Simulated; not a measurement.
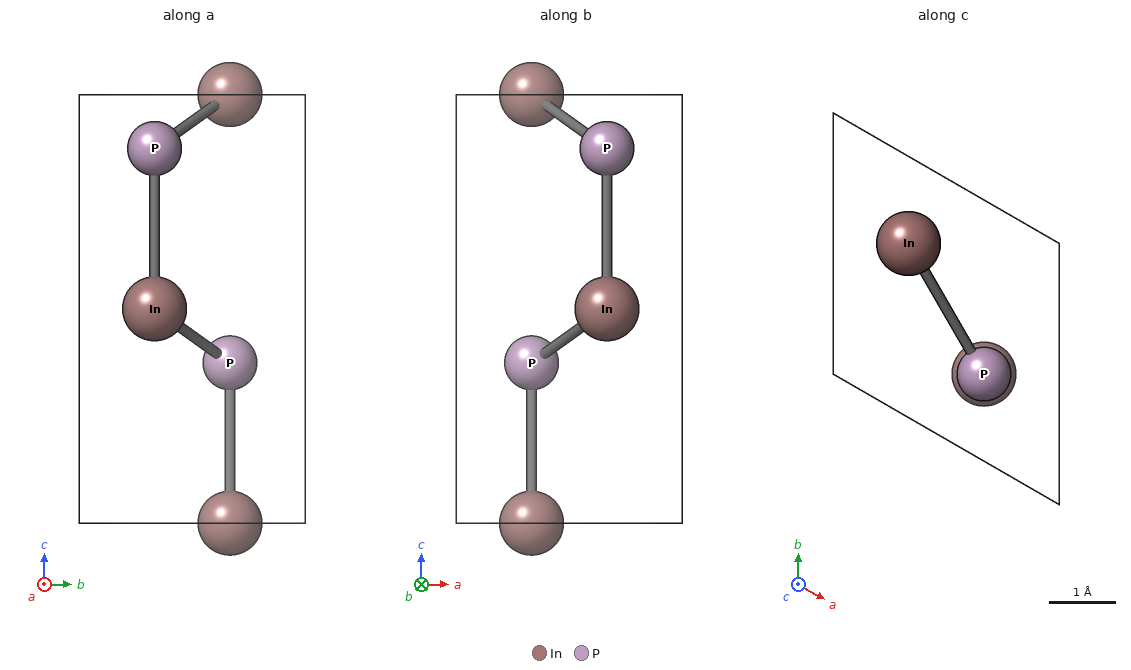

The crystal in a ball-and-stick representation, seen along the a axis, along the b axis and along the c axis. One conventional unit cell is framed, with atoms on its boundary repeated.

Lattice parameters: a = 4.005 Å, b = 4.005 Å, c = 6.573 Å, α = 90.00°, β = 90.00°, γ = 120.00°. Put a along x and b in the xy plane.

### Convert the drawing into a POSCAR file.

```
In P
1.0
     4.005    0.000    0.000
    -2.002    3.468    0.000
     0.000    0.000    6.573
In P
2 2
Direct
  0.3333 0.6667 0.0005
  0.6667 0.3333 0.5005
  0.3333 0.6667 0.3745
  0.6667 0.3333 0.8745
```

Origin of the cell: a structure type filled with these elements by a generator (whether the compound takes this form wasn't checked). The cell was then strained or its atoms displaced on purpose. It was run through an electronic-structure code as a DFT input.

At this level of theory the cell isn't at rest (compressed, at 12 GPa), so its distances can differ from those at equilibrium, the more so the softer the solid.

Cost: the PBE single point behind this (4 atoms in its input) needed 3.5 s on 4 threads (processor not recorded). The program was a development build.
